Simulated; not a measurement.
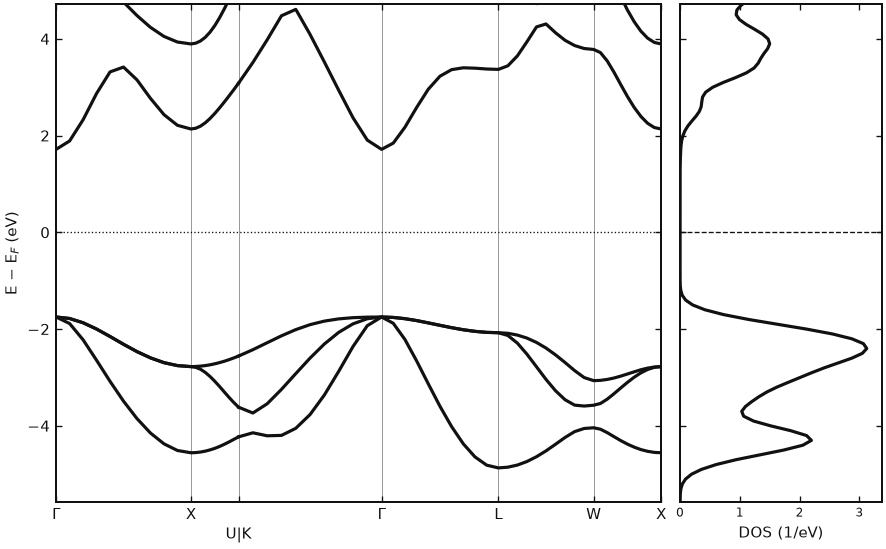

Band structure and density of states. Energies are counted from the Fermi level. The DOS curve is built from the levels of the k mesh with Gaussians 0.55 eV wide, which also blur the band edges; ripples of that width can come from the mesh.

What lattice type does the k path imply?

A face-centred cubic lattice: the path Γ–X–U|K–Γ–L–W–X runs through the special points of its Brillouin zone.

System: zincblende MgS, space group F-43m, 2 atoms in the primitive cell, relaxed with r2SCAN.

```cif
data_structure
_symmetry_space_group_name_H-M 'F-43m'
_symmetry_Int_Tables_number 216
_cell_length_a 5.6618
_cell_length_b 5.6618
_cell_length_c 5.6618
_cell_angle_alpha 90.000
_cell_angle_beta 90.000
_cell_angle_gamma 90.000
_cell_volume 181.49
loop_
_atom_site_label
_atom_site_type_symbol
_atom_site_symmetry_multiplicity
_atom_site_Wyckoff_symbol
_atom_site_fract_x
_atom_site_fract_y
_atom_site_fract_z
_atom_site_occupancy
Mg1 Mg 4 a 0.00000 0.00000 0.00000 1
S1 S 4 d 0.25000 0.25000 0.75000 1
```

Level of theory: PBE, built-in PAW set, no spin polarisation, no spin-orbit coupling, 8×8×8 k mesh, 420 eV cutoff.

Metal, semiconductor or insulator, and what is the gap?

A wide-gap semiconductor or insulator. The gap along this path is 3.47 eV and direct: both edges lie at Γ.

What are the direct gaps at Γ, X and W?

The direct gaps are 3.47 eV at Γ, 4.91 eV at X and 6.85 eV at W.

Where is the tallest peak of the filled states in the window?

Within the window shown, the tallest peak of the filled states lies 0.7 eV under the valence-band top, at about 3.1 states per eV and cell.

LDA, GGA and most meta-GGA functionals understate gaps. The usual form of MgS is rocksalt.

Run time: the PBE band structure behind this (2 atoms in its input) needed 1.5 s on 2 threads (processor not recorded). The program was a development build.
